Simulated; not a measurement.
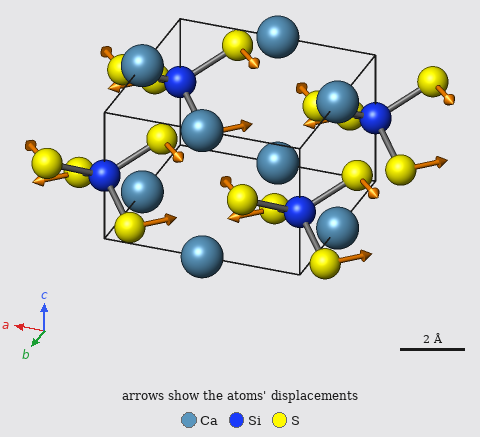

One vibrational mode of a crystal of Ca2SiS4 (a generated structure) at the zone centre. The orange arrows are the displacements of the atoms (eigenvector over the root of the mass), of arbitrary overall length and sign. The picture is a ball-and-stick view of the cell of the calculation, seen from a free direction. Only the shorter bonds are drawn.

Method: DFT PBE, scalar-relativistic, plane waves, PAW.

Input
```yaml
crystal:
  lattice:
    - [6.6012107068, 0.0, 0.0]
    - [0.0, 6.6012107068, 0.0]
    - [0.0, 0.0, 4.5311622039]
  atoms:
    - { symbol: Ca, position: [0.5, 0.0, 0.0] }
    - { symbol: Ca, position: [0.0, 0.5, 0.0] }
    - { symbol: Si, position: [0.0, 0.0, 0.5] }
    - { symbol: S, position: [0.7881843938, 0.2118156062, 0.3071274169] }
    - { symbol: S, position: [0.2118156062, 0.7881843938, 0.3071274169] }
    - { symbol: S, position: [0.2118156062, 0.2118156062, 0.6928725831] }
    - { symbol: S, position: [0.7881843938, 0.7881843938, 0.6928725831] }
basis:
  ecutwfc: 420
kpoints:
  mp_grid: { grid: [4, 4, 6] }
hamiltonian:
  xc: pbe
scf:
  occupations: { method: fixed }
output:
  eigenvalues: true
phonons:
  method: dfpt
  dielectric: true
  rigid_motions: translations
  eigenvectors: true
  qmesh: [1, 1, 2]
  temperatures: { t_max: 1000, t_step: 100 }
  qpath:
    path:
      - [[0.0, 0.0, 0.0], [0.0, 0.5, 0.0], [0.5, 0.5, 0.0], [0.0, 0.0, 0.0], [0.0, 0.0, 0.5], [0.0, 0.5, 0.5], [0.5, 0.5, 0.5], [0.0, 0.0, 0.5]]
      - [[0.0, 0.5, 0.0], [0.0, 0.5, 0.5]]
      - [[0.5, 0.5, 0.0], [0.5, 0.5, 0.5]]
    npoints: 8
```

Run as
```bash
dft run input.yaml --threads 1 --pin off --max-ram 2560MiB --backend cpu --events-out ev --progress --plain --runs-dir out
```

Frequencies are those without the non-analytic (LO–TO) term.

Give the symmetry, activity and frequency of this mode.

Answer. This is the B₁ mode at 36.9 meV, optical level 9 of 13, counted from below (1 lower level is imaginary, so the structure is unstable), Raman-active by symmetry. The Ca and Si atoms stay at rest; atoms of one kind move against one another, with no net shift of their sublattice.

Timing: the PBE phonon run behind this took 16 min of wall time on one thread of Intel Xeon at 2.5 GHz (Skylake/Cascade Lake), with a peak memory of 1.6 GiB. The host was shared, and the program was a development build.
